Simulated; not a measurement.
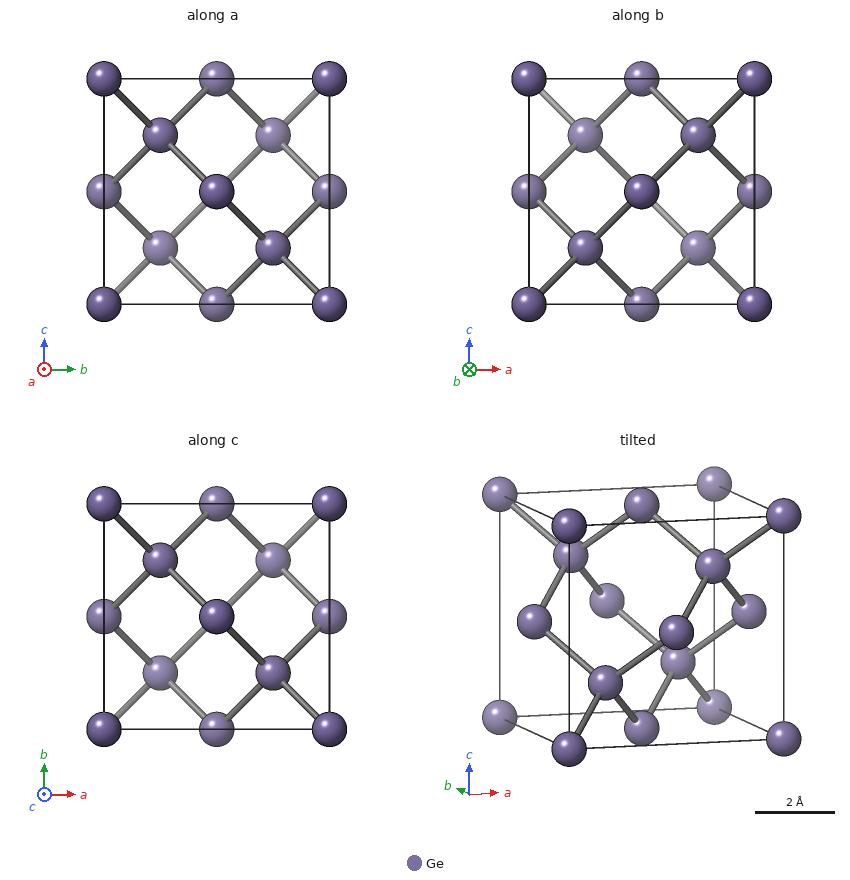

This ball-and-stick model is shown along the a axis, along the b axis, along the c axis and slightly off an axis. The lines enclose the conventional unit cell; boundary atoms appear with their images.

Lattice parameters: a = 5.7609 Å, b = 5.7609 Å, c = 5.7609 Å, α = 90.000°, β = 90.000°, γ = 90.000°.

### Give the structure in the form of a CIF with its space group and independent sites.

```cif
data_structure
_symmetry_space_group_name_H-M 'F d -3 m :1'
_symmetry_Int_Tables_number 227
_cell_length_a 5.7609
_cell_length_b 5.7609
_cell_length_c 5.7609
_cell_angle_alpha 90.000
_cell_angle_beta 90.000
_cell_angle_gamma 90.000
_cell_volume 191.19
loop_
_atom_site_label
_atom_site_type_symbol
_atom_site_symmetry_multiplicity
_atom_site_Wyckoff_symbol
_atom_site_fract_x
_atom_site_fract_y
_atom_site_fract_z
_atom_site_occupancy
Ge1 Ge 8 a 0.0000 0.0000 0.0000 1
```

Its origin is a structure type filled with this element by a generator (whether the element takes this form wasn't checked). Earlier steps of the study may have refined or changed the cell and positions. An electronic-structure calculation with the program was run on it.

The PBE single point behind this (2 atoms in its input) took 87 s on one thread of Arm Neoverse V1, with a peak memory of 0.88 GiB. Command: `dft run input.yaml --threads 1 --pin off --max-ram 2560MiB --backend cpu --events-out ev --progress --plain --runs-dir out`. The host was shared with other jobs. The program was a development build.
